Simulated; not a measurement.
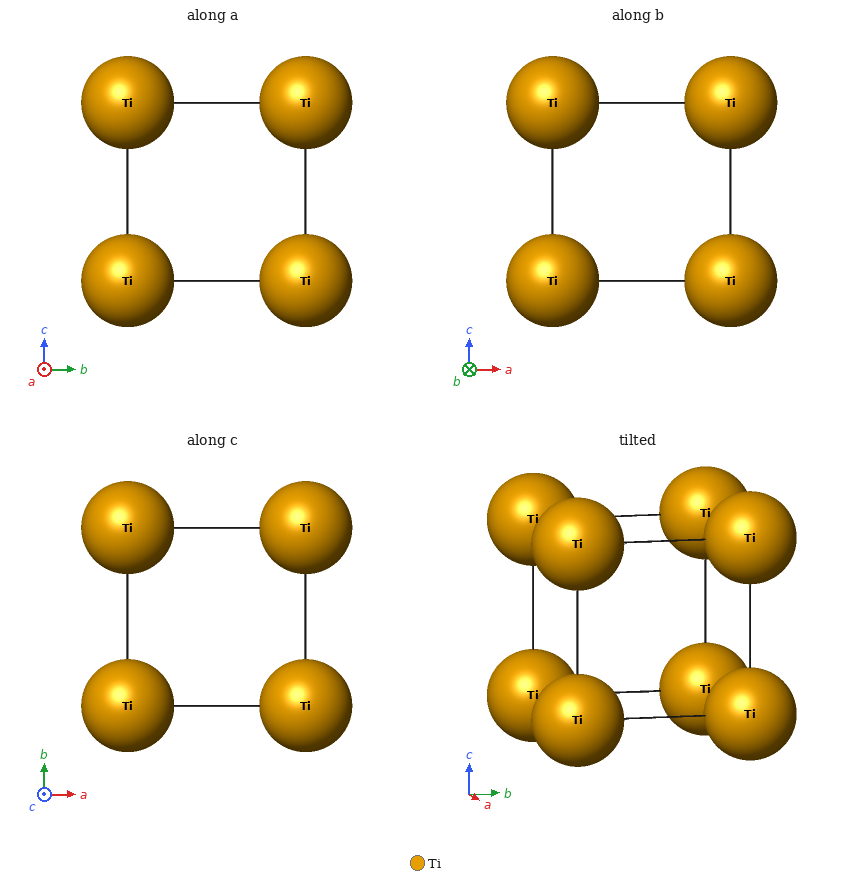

An orthographic spheres-only view of the structure, along the a axis, along the b axis, along the c axis and slightly off an axis. The lines enclose the conventional unit cell; boundary atoms appear with their images.

Lattice parameters: a = 2.6997 Å, b = 2.6997 Å, c = 2.6997 Å, α = 90.000°, β = 90.000°, γ = 90.000°.

**From the views, write a CIF in P1 with every atom of the cell.**

```cif
data_structure
_symmetry_space_group_name_H-M 'P 1'
_symmetry_Int_Tables_number 1
_cell_length_a 2.6997
_cell_length_b 2.6997
_cell_length_c 2.6997
_cell_angle_alpha 90.000
_cell_angle_beta 90.000
_cell_angle_gamma 90.000
_cell_volume 19.68
loop_
_atom_site_label
_atom_site_type_symbol
_atom_site_fract_x
_atom_site_fract_y
_atom_site_fract_z
_atom_site_occupancy
Ti1 Ti 0.0000 0.0000 0.0000 1
```

Origin of the cell: a structure type filled with this element by a generator (whether the element takes this form wasn't checked). Earlier steps of the study may have refined or changed the cell and positions. The program was used for an electronic-structure calculation on it.

At this level of theory the cell isn't at rest (stretched, at -6 GPa), so its distances can differ from those at equilibrium, the more so the softer the solid.

Cost: the r2SCAN equation of state behind this took 3 s of wall time on one thread of Intel Xeon Platinum 8259CL (Skylake/Cascade Lake). Launch command: `dft run input.yaml --threads 1 --pin off --max-ram 3584MiB --backend cpu --events-out ev --progress --plain --runs-dir out`. The host was shared with other jobs. The program was a development build.
